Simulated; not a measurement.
This input was run:

```
crystal:
  lattice:
    - [3.5273130442, 2.0364951356, 3.4721166316]
    - [-3.5273130442, 2.0364951356, 3.4721166316]
    - [0.0, -4.0729902712, 3.4721166316]
  atoms:
    - { symbol: Ca, position: [0.2075033527, 0.7924966473, 0.5] }
    - { symbol: Ca, position: [0.5, 0.2075033527, 0.7924966473] }
    - { symbol: Ca, position: [0.7924966473, 0.5, 0.2075033527] }
    - { symbol: P, position: [0.2997336754, 0.2997336754, 0.2997336754] }
    - { symbol: P, position: [0.7002663246, 0.7002663246, 0.7002663246] }
basis:
  ecutwfc: 420
kpoints:
  mp_grid: { grid: [6, 6, 6] }
  band_path:
    path:
      - [[0.0, 0.0, 0.0], [0.5, 0.5, 0.5], [0.6039896, 0.3960104, 0.5]]
      - [[0.5, -0.3960104, 0.3960104], [0.5, 0.0, 0.0], [0.0, 0.0, 0.0], [0.4480052, -0.4480052, 0.0]]
      - [[0.5519948, 0.0, 0.4480052], [0.5, 0.0, 0.5], [0.0, 0.0, 0.0]]
    npoints: 14
hamiltonian:
  xc: pbe
scf:
  occupations: { method: gaussian, width: 0.02 }
  n_extra_bands: 12
output:
  forces: true
  stress: true
  eigenvalues: true
  populations: true
  dos: { projected: true, de: 0.02, nscf_kmesh: { grid: [9, 9, 9] } }
  bader: true
  write_density: true
  write_potential: true
  elf: true
  volumetric_format: npy
```

Run as:
```bash
dft run input.yaml --threads 1 --pin off --max-ram 2560MiB --backend cpu --events-out ev --progress --plain --runs-dir out
```

What will the band structure look like? The path is Γ–T–H2|H0–L–Γ–S0|S2–F–Γ.

The bands leave a gap. The gap along this path is 1.12 eV and indirect, from the valence-band top between Γ and S0 to the conduction-band bottom at Γ; the smallest direct gap is 1.45 eV, at Γ. The top valence band spans 0.6 eV and the lowest conduction band 1.2 eV. The direct gaps are 1.45 eV at Γ, 2.49 eV at L and 2.63 eV at T.

The structure is an invented one, so it need not be a known or stable phase.

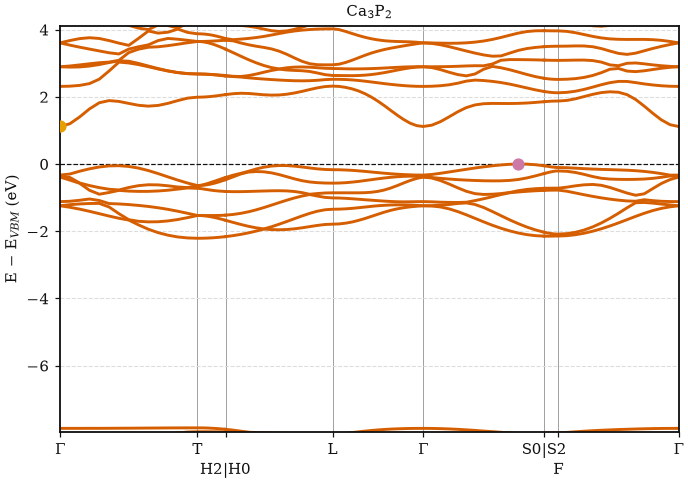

Band structure. Energies are counted from the top of the valence band.

The PBE single point behind this (5 atoms in its input) needed 85 s on one thread of Arm Neoverse V2, with a peak memory of 0.51 GiB. The host was shared, so the time is rough. The program was a development build.
